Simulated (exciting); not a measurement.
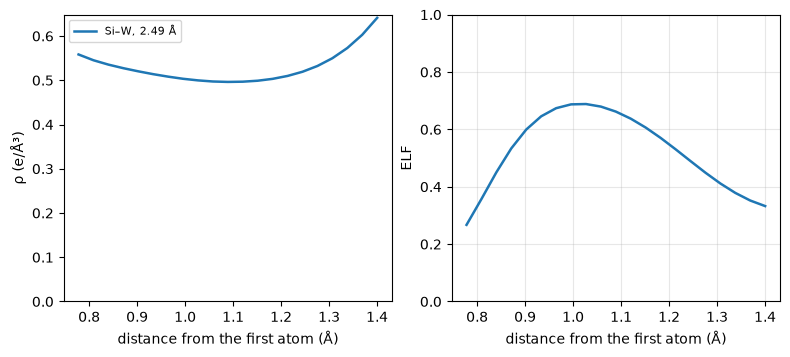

The picture shows: Si$_{2}$W. Total electron density and electron localisation function along straight lines between neighbouring atoms. The curves leave out the atomic cores.

Space group Fm-3m; a cell that goes back to a database of computed crystals (as listed there, or changed since), not necessarily the ambient phase; a generated structure, not necessarily the stable one.

All numbers below come from exciting sodium, Kohn-Sham DFT of a periodic cell, LDA, all-electron LAPW+lo, shipped species files.

Question: What can be read from the curves?

Answer: Si–W (2.49 Å): ρ is about 0.52 e/Å³ halfway; the ELF peaks at about 0.70 in the valence shell of Si, 1.0 Å from its nucleus, and is about 0.50 at the midpoint.

Run time: the LDA single point behind this (3 atoms in its input) took 52 s of wall time on one thread of Arm Neoverse V2. The command was `OMP_NUM_THREADS=1 exciting_smp`. The host was shared, so the time is rough.
